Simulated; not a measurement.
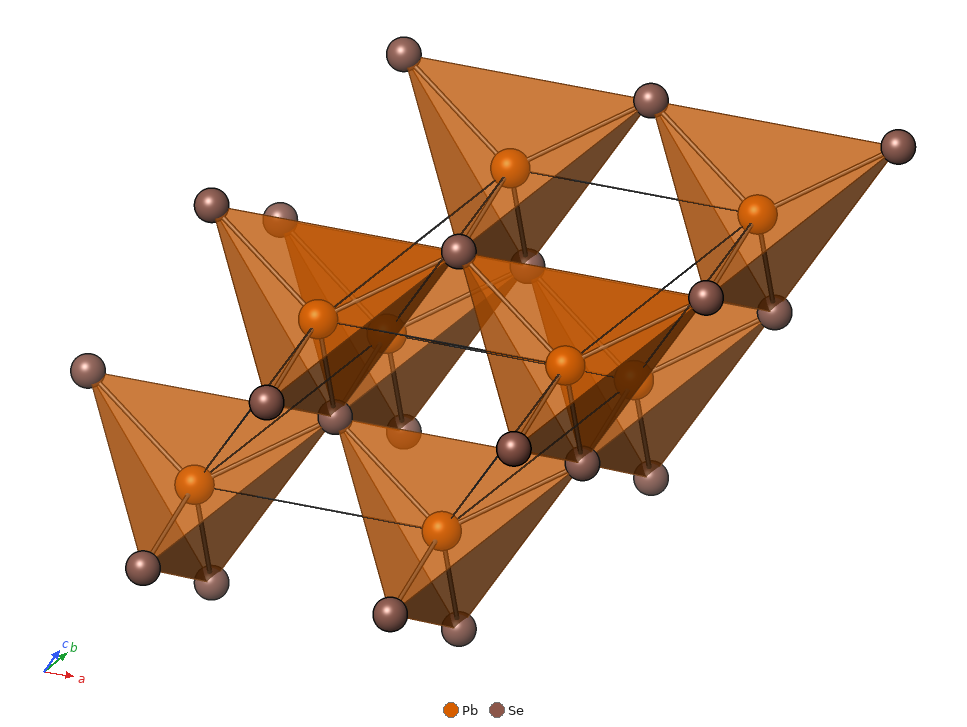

Crystal structure, polyhedral style, seen from a general direction. The parallelepiped is the simulation cell. A few atoms beyond the faces are included.

The run was set up as follows:
```yaml
crystal:
  lattice:
    - [0.0, 3.5306927491, 3.5306927491]
    - [3.5306927491, 0.0, 3.5306927491]
    - [3.5306927491, 3.5306927491, 0.0]
  atoms:
    - { symbol: Pb, position: [0.0, 0.0, 0.0] }
    - { symbol: Se, position: [0.25, 0.25, 0.25] }
kpoints:
  mp_grid: { grid: [4, 4, 4] }
  band_path:
    path:
      - [0.0, 0.0, 0.0]
      - [-0.5, -0.5, 0.0]
      - [-0.375, -0.375, 0.25]
      - [-0.375, 0.0, 0.375]
      - [0.0, 0.0, 0.5]
      - [-0.5, -0.25, 0.25]
    npoints: 1
hamiltonian:
  xc: hse06
scf:
  occupations: { method: fixed }
  n_extra_bands: 4
output:
  forces: true
  stress: true
  eigenvalues: true
```

Run with DFT, HSE06, plane waves, PAW and these settings: E_cut = 420 eV, 4×4×4 k-mesh, no spin polarisation.

> What is the electronic character?

A semiconductor at this level, with a gap of 1.28 eV, indirect; the smallest direct gap is 1.75 eV.

> Under what pressure is the structure?

The computed pressure is -2.5 GPa (stretched: it would shrink).

The cell started as a structure type filled with these elements by a generator (whether the compound takes this form wasn't checked). The cell was then strained or its atoms displaced on purpose. It went into a calculation with the program.

Cost: the HSE06 single point behind this (2 atoms in its input) needed 21 s of wall time on 4 threads (processor not recorded). The program was a development build.
